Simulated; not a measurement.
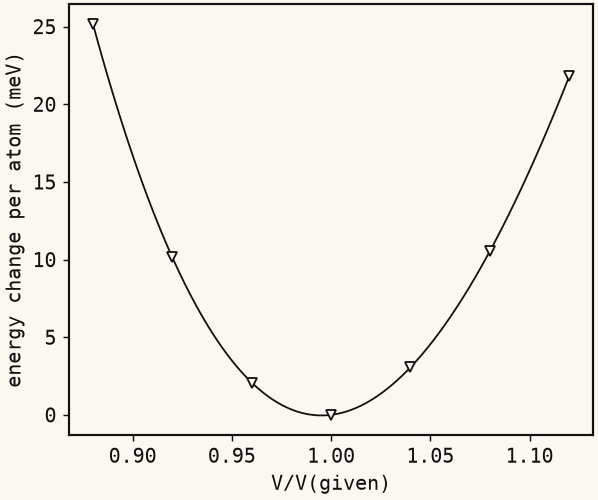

The picture above shows the energy change per atom against V/V(given) for Ba, space group P6/mmm (No. 191).

Structure:
```xyz
3
Lattice="7.3530 0.0000 0.0000 -3.6765 6.3679 0.0000 0.0000 0.0000 4.3681" Properties=species:S:1:pos:R:3 pbc="T T T"
Ba    0.0000    0.0000    0.0000
Ba    0.0000    4.2453    2.1841
Ba    3.6765    2.1226    2.1841
```

Method: plane-wave DFT, scalar-relativistic PAW made under PBE with cores redone for the functional, no dispersion; the given relaxed cell is scaled uniformly, energy at zero smearing counts from the unscaled cell, pressure at the given Fermi-Dirac smearing is positive in compression. Level: revPBE, no spin polarisation.

- wave cutoff: 420 eV
- smearing width: 0.1 eV
- k mesh: 6×6×8

V(given) is 68.18 Å³/atom.

From this curve and the settings, what does the calculation give for the pressure at the same points?

The pressure falls from 1.13 GPa at V/V(given) 0.88 to −0.72 GPa at 1.12, and changes sign near 1.00.

| V/V(given) | pressure (GPa) |
| --- | --- |
| 0.88 | 1.13 |
| 0.92 | 0.69 |
| 0.96 | 0.32 |
| 1.00 | 0.00 |
| 1.04 | −0.28 |
| 1.08 | −0.52 |
| 1.12 | −0.72 |

Run times: 7 timed runs behind this (revPBE equation of state; inputs of 3 atoms) took 4.9 to 7.8 s of wall time each (median 6.6 s), on 2 threads (processor not recorded). The program was a development build.
